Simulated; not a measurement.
System: zincblende LaN, space group F-43m (No. 216), 2 atoms in the primitive cell, relaxed with r2SCAN.

```cif
data_structure
_symmetry_space_group_name_H-M 'P 1'
_symmetry_Int_Tables_number 1
_cell_length_a 3.9632
_cell_length_b 3.9632
_cell_length_c 3.9632
_cell_angle_alpha 60.000
_cell_angle_beta 60.000
_cell_angle_gamma 60.000
_cell_volume 44.02
loop_
_atom_site_label
_atom_site_type_symbol
_atom_site_fract_x
_atom_site_fract_y
_atom_site_fract_z
_atom_site_occupancy
La1 La 0.00000 0.00000 0.00000 1
N1 N 0.25000 0.25000 0.25000 1
```

Computed with an electronic-structure code: PBE, built-in PAW set, no spin polarisation, no spin-orbit coupling, 8×8×8 k mesh, 420 eV cutoff, Fermi-Dirac smearing of 0.02 eV.

What will the band structure and density of states look like? The path is Γ–X–U|K–Γ–L–W–X.

The material is gapped. The gap along this path is 1.17 eV and indirect, from the valence-band top at X to the conduction-band bottom at Γ; the smallest direct gap is 2.26 eV, at X. Two bands meet at the valence-band top at X: it is doubly degenerate (spin aside). The top valence band spans 1.9 eV and the lowest conduction band 1.6 eV. The direct gaps are 2.26 eV at X, 3.16 eV at L and 2.60 eV at W.

Spin-orbit coupling is left out, which matters for La. Semilocal functionals put the empty 4f levels of La too low. LDA, GGA and most meta-GGA functionals understate gaps. The usual form of LaN is rocksalt.

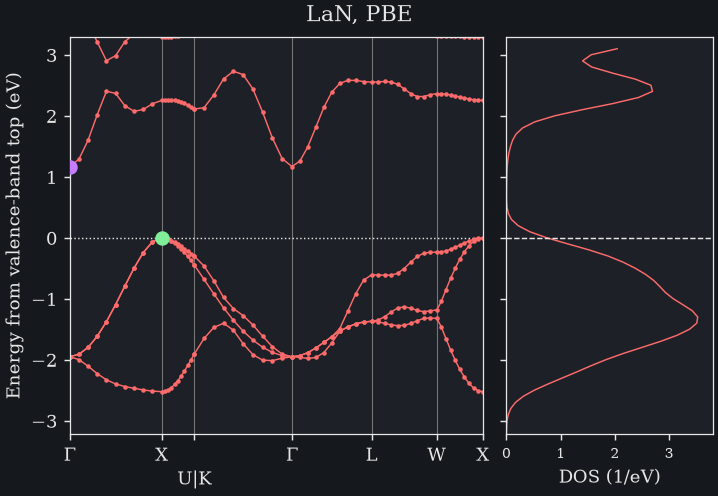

Band structure and density of states. Energies are counted from the top of the valence band. The DOS curve is built from the levels of the k mesh with Gaussians 0.55 eV wide, which also blur the band edges; ripples of that width can come from the mesh.

The PBE band structure behind this (2 atoms in its input) took 1.9 s (wall time) on 2 threads of Arm Neoverse V1, with a peak memory of 0.31 GiB. Launch command: `dft run input.yaml --threads 2 --pin off --max-ram 2211MiB --backend cpu --events-out ev --progress --plain --runs-dir out`. The host was shared, and the program was a development build.
